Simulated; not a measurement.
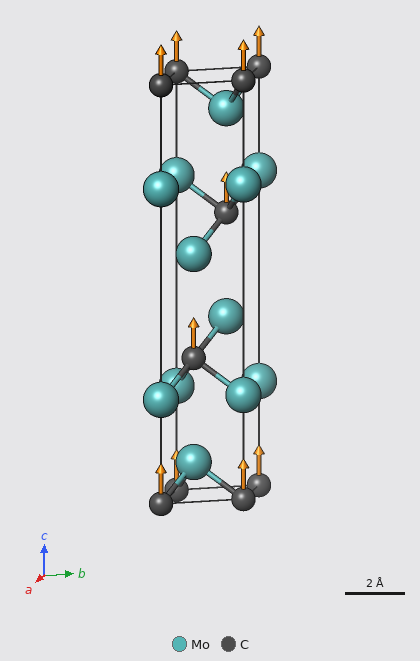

One vibrational mode of crystalline Mo₂C (a generated structure) at the zone centre. The orange arrows give the relative displacements of the atoms. The picture is a ball-and-stick view of the conventional cell (3 times the calculation's cell), seen slightly off an axis. Lengths and directions refer to the drawn axes.

Method: DFT PBE, scalar-relativistic, plane waves, PAW.

The input:
```yaml
crystal:
  lattice:
    - [1.4960007567, 0.8637164563, 4.8299163287]
    - [-1.4960007567, 0.8637164563, 4.8299163287]
    - [0.0, -1.7274328625, 4.8299163377]
  atoms:
    - { symbol: Mo, position: [0.7515273559, 0.7515273559, 0.7515273559] }
    - { symbol: Mo, position: [0.2484726441, 0.2484726441, 0.2484726441] }
    - { symbol: C, position: [0.0, 0.0, 0.0] }
basis:
  ecutwfc: 420
kpoints:
  mp_grid: { grid: [18, 18, 18] }
hamiltonian:
  xc: pbe
scf:
  occupations: { method: fermi_dirac, width: 0.15 }
output:
  eigenvalues: true
phonons:
  method: dfpt
  eigenvectors: true
```

Command:
```bash
dft run input.yaml --threads 1 --pin off --max-ram 3072MiB --backend cpu --events-out ev --progress --plain --runs-dir out
```

The frequencies depend somewhat on the k-mesh and the smearing.

Question: Give the symmetry, activity and frequency of this mode.

Answer: This is the A₂u mode at 18.7 THz, the highest optical level, infrared-active by symmetry. The C sublattice moves against the Mo sublattice, along c; the kinetic energy is shared as C 94 %, Mo 6 %. In this calculation the crystal has no gap, so free carriers would screen its infrared response.

Cost: the PBE phonon run behind this took 11 min of wall time on one thread of AMD EPYC 9R45 (Zen 5), with a peak memory of 2.7 GiB. The host was shared, so the time is rough. The program was a development build.
